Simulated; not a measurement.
System: InGaP₂ (ordered alloy on zincblende lattice), space group R3m (No. 160), 4 atoms in the primitive cell, relaxed with r2SCAN; a = 4.015 Å, c = 19.755 Å (hexagonal axes). Starting point: r2SCAN, built-in PAW set, no spin polarisation, no spin-orbit coupling, 4×4×4 k mesh, 500 eV cutoff, fixed occupations. Many-body step: G0W0 with empty bands 149, screening cutoff 80 eV and frequency treatment contour deformation.

In r2SCAN the smallest gap over these k points is 1.08 eV, with direct gaps of 1.08 eV at Γ, 1.95 eV at Z and 2.65 eV at F.

**What does G0W0 give?**

Over the k points that were corrected, the smallest gap goes from 1.08 eV in r2SCAN (direct at Γ) to 1.57 eV in G0W0 (direct at Γ), a change of +0.49 eV (+45 %). Counted from the valence top, the lowest empty level moves by +0.49 eV at Γ, +0.52 eV at Z and +0.38 eV at F; over the 6 points that were corrected the shifts run from +0.33 to +0.52 eV: a spread of 0.19 eV on a mean of 0.45 eV, so one scissor shift doesn't describe this level. Only two empty levels a point were corrected, so a higher one could drop under them. Down to 2.2 eV under the top, the filled levels drop by about 0.03 eV more for each eV of depth, so the valence band is stretched by about 3 %.

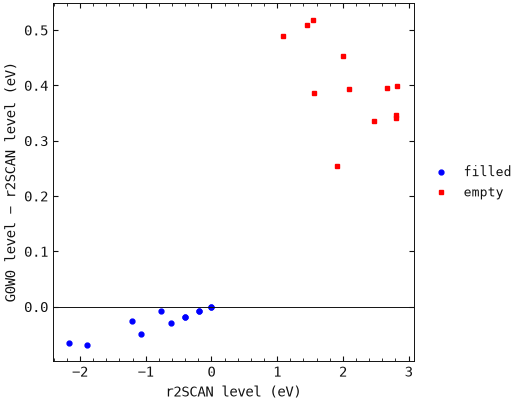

Change of each level from r2SCAN to G0W0 against its r2SCAN energy, both sets counted from their own valence top.

```
k point  r2SCAN direct gap (eV)  G0W0 direct gap (eV)
      Γ                    1.08                  1.57
      Z                    1.95                  2.48
      F                    2.65                  3.08
```

The k mesh is coarse (spacing up to 0.46 Å⁻¹), so the values aren't converged. The filled d shell of Ga and In makes such GW gaps lie low. Spin-orbit coupling is left out, which matters for In. The PAW data sets were made with another functional. The cell was built by a generator and needn't be a form met in nature. Bands, cutoffs and mesh are finite, so these values aren't at the basis limit.

The run behind this (4 atoms in its input) took 2.3 min (wall time) on 2 threads of Arm Neoverse V1, with a peak memory of 1 GiB. The command was `dft run input.yaml --threads 2 --pin off --max-ram 3686MiB --backend cpu --events-out ev --progress --plain --runs-dir out`. The host was shared, so the time is rough. The program was a development build.
